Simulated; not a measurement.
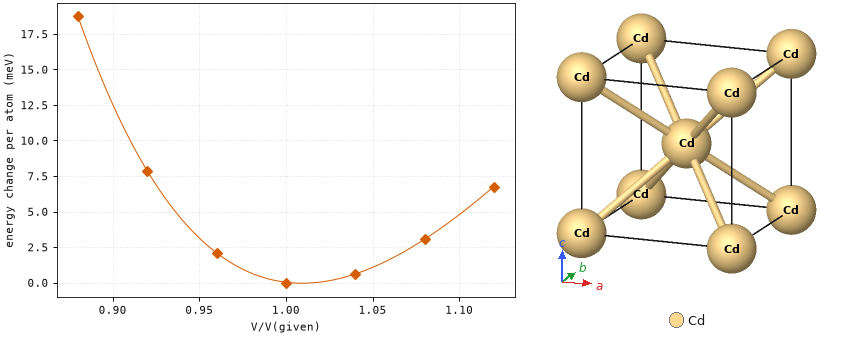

The plot gives the computed energy change per atom against V/V(given) for Cd, space group Im-3m (No. 229). The conventional cell is drawn beside the plot.

Structure:
```
CELL_PARAMETERS angstrom
-1.92440 1.92440 1.92440
1.92440 -1.92440 1.92440
1.92440 1.92440 -1.92440
ATOMIC_POSITIONS crystal
Cd 0.00000 0.00000 0.00000
```

Method: plane-wave DFT, scalar-relativistic PAW made under PBE with cores redone for the functional, no dispersion; the given relaxed cell is scaled uniformly, energy at zero smearing counts from the unscaled cell, pressure at the given Fermi-Dirac smearing is positive in compression. Level: BLYP, no spin polarisation.

- wave cutoff: 420 eV
- smearing width: 0.1 eV
- k mesh: 13×13×13

V(given) is 28.51 Å³/atom.

From this curve and the settings, what does the calculation give for the pressure at the same points?

The pressure falls from 2.10 GPa at V/V(given) 0.88 to −0.69 GPa at 1.12, and changes sign near 1.00.

| V/V(given) | pressure (GPa) |
| --- | --- |
| 0.88 | 2.10 |
| 0.92 | 1.14 |
| 0.96 | 0.48 |
| 1.00 | 0.01 |
| 1.04 | −0.32 |
| 1.08 | −0.54 |
| 1.12 | −0.69 |

Time and hardware: 7 timed runs behind this (BLYP equation of state) took 0.84 to 1.2 s of wall time each (median 0.87 s), on 2 threads (processor not recorded). The program was a development build.
